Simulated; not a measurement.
Mo₂Se₅

```cif
data_structure
_symmetry_space_group_name_H-M 'P 1'
_symmetry_Int_Tables_number 1
_cell_length_a 3.2611
_cell_length_b 3.2611
_cell_length_c 18.1018
_cell_angle_alpha 90.000
_cell_angle_beta 90.000
_cell_angle_gamma 120.000
_cell_volume 166.72
loop_
_atom_site_label
_atom_site_type_symbol
_atom_site_fract_x
_atom_site_fract_y
_atom_site_fract_z
_atom_site_occupancy
Mo1 Mo 0.66667 0.33333 0.71275 1
Mo2 Mo 0.33333 0.66667 0.28725 1
Se1 Se 0.33333 0.66667 0.61930 1
Se2 Se 0.33333 0.66667 0.80656 1
Se3 Se 0.66667 0.33333 0.38070 1
Se4 Se 0.66667 0.33333 0.19344 1
Se5 Se 0.00000 0.00000 0.00000 1
```

Space group P-3m1; a generated structure, not necessarily the stable one; computed without spin polarisation.

Method: DFT PBE, scalar-relativistic, plane waves, PAW.

Core electrons are frozen (PAW), and the valence fields are smoothed inside the atomic spheres.

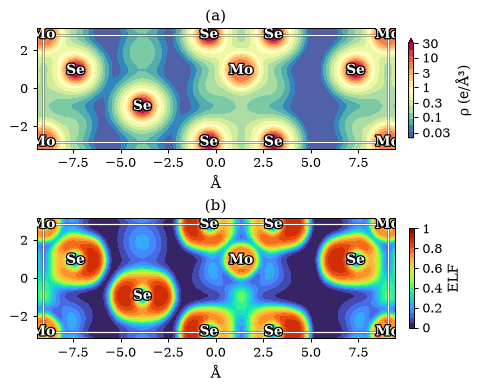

Figure 1. (a) valence electron density; (b) ELF on the (110) plane of the conventional cell.

Read the bonding off the picture.

- The section cuts through Mo and Se sites.
- Mo–Se (2.53 Å): ρ is about 0.53 e/Å³ halfway; the ELF is about 0.50 at the midpoint.
- Between the atoms the lowest density in this plane is 0.004 e/Å³.
- The features right at Mo lie inside the PAW spheres, where the map follows smoothed inner orbitals and isn't to be read closely.

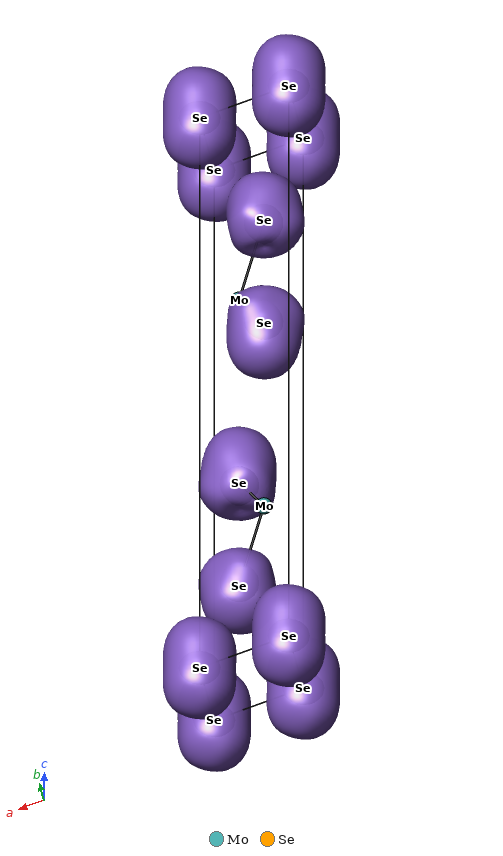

Figure 2. Isosurface of the ELF at 0.65 (purple), seen at an oblique angle. Core shells and regions of very low density are left out. Sticks mark near contacts.

Identify the bonds, lone pairs and shells in this picture.

The ELF exceeds this value in five regions wrapped around Se (the valence shell of each), counted in one cell of 7 atoms. Regions shared between cells count once.

Metal or insulator at this level of theory?

It has no gap at the Fermi level in this calculation; for some compounds with open d or f shells that is a failure of the functional, or of the magnetic order tried, and not a property.

The PBE cell relaxation behind this (7 atoms in its input) needed 26 s (wall time) on one thread of Intel Xeon Gold 6455B (Sapphire Rapids), with a peak memory of 0.66 GiB. Command: `dft run input.yaml --threads 1 --pin off --max-ram 2560MiB --backend cpu --events-out ev --progress --plain --runs-dir out`. The host was shared, so the time is rough. The program was a development build.
